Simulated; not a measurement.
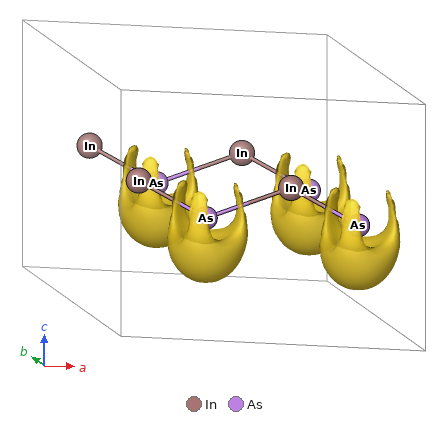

The picture shows: InAs (slab). Isosurface of the ELF at 0.7 (yellow), seen slightly off an axis. Core shells and regions of very low density are left out. Sticks mark near contacts.

All numbers below come from DFT PBE+D3(BJ), scalar-relativistic, plane waves, PAW.

In a PAW calculation such maps are meaningful between the atoms, not at the nuclei.

Describe the localisation domains.

The surface consists of one lobe on As, pointing away from the bonds (lone pairs), counted in one cell of 2 atoms. Counts are for one cell; the picture repeats the cell along the surface.

Values along some short contacts:
In–As (2.59 Å): the ELF is about 0.55 at the midpoint.

Cost: a run of the PBE+D3(BJ) cell relaxation behind this (2 atoms in its input) took 2.1 min (wall time) on one thread of Arm Neoverse V1, with a peak memory of 0.59 GiB. The host was shared, and the program was a development build.
